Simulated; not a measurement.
```
CELL_PARAMETERS angstrom
4.87983 0.00000 0.00000
0.00000 4.23202 0.00000
0.00000 0.00000 26.26948
ATOMIC_POSITIONS crystal
Au 0.00000 0.50000 0.28550
Ba 0.50000 0.00000 0.33913
Au 0.00000 0.50000 0.39275
Au 0.50000 0.50000 0.44638
Ba 0.00000 0.00000 0.50000
Au 0.50000 0.50000 0.55362
Au 0.00000 0.50000 0.60725
Ba 0.50000 0.00000 0.66087
Au 0.00000 0.50000 0.71450
```

Built by placing these elements on a known structure type.

Level of theory: DFT PBE, scalar-relativistic, plane waves, PAW.

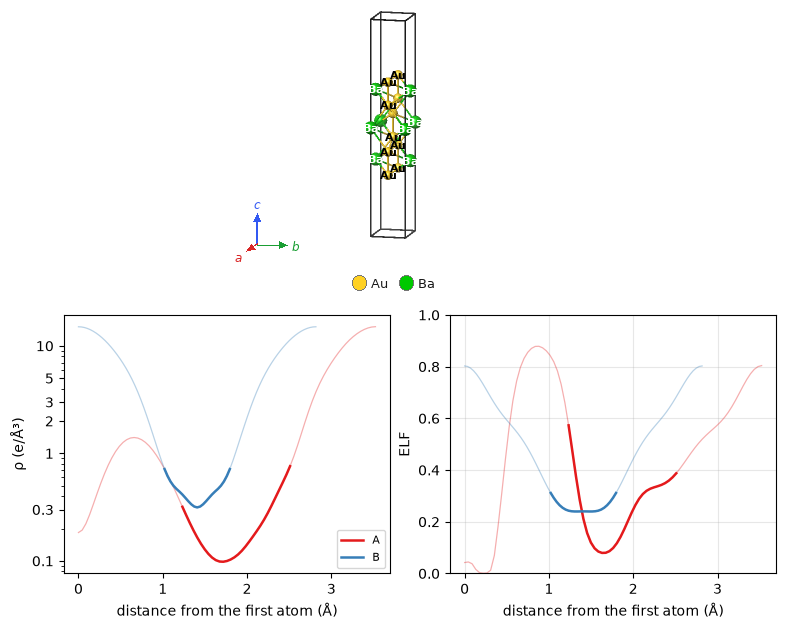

BaAu2 (slab). Valence electron density and ELF along straight lines between neighbouring atoms. Thin, pale parts lie inside the atomic spheres. The structure is drawn too.

In a PAW calculation such maps are meaningful between the atoms, not at the nuclei.

Question: Which curve belongs to which contact (Au–Au and Ba–Au)? The first atom named is at distance zero.

Answer: Curve A: Ba–Au (3.52 Å): ρ is about 0.1 e/Å³ halfway; the ELF is about 0.10 at the midpoint (no shared electron pair shows on this line). Curve B: Au–Au (2.82 Å): ρ at the midpoint is about 0.31 e/Å³; the ELF is about 0.25 at the midpoint (no localised pair shows between them).

The PBE single point behind this (9 atoms in its input) took 46 s (wall time) on 4 threads of Arm Neoverse V1, with a peak memory of 1.6 GiB. The command was `dft run input.yaml --threads 4 --pin off --max-ram 10240MiB --backend cpu --events-out ev --progress --plain --runs-dir out`. The host was shared, and the program was a development build.
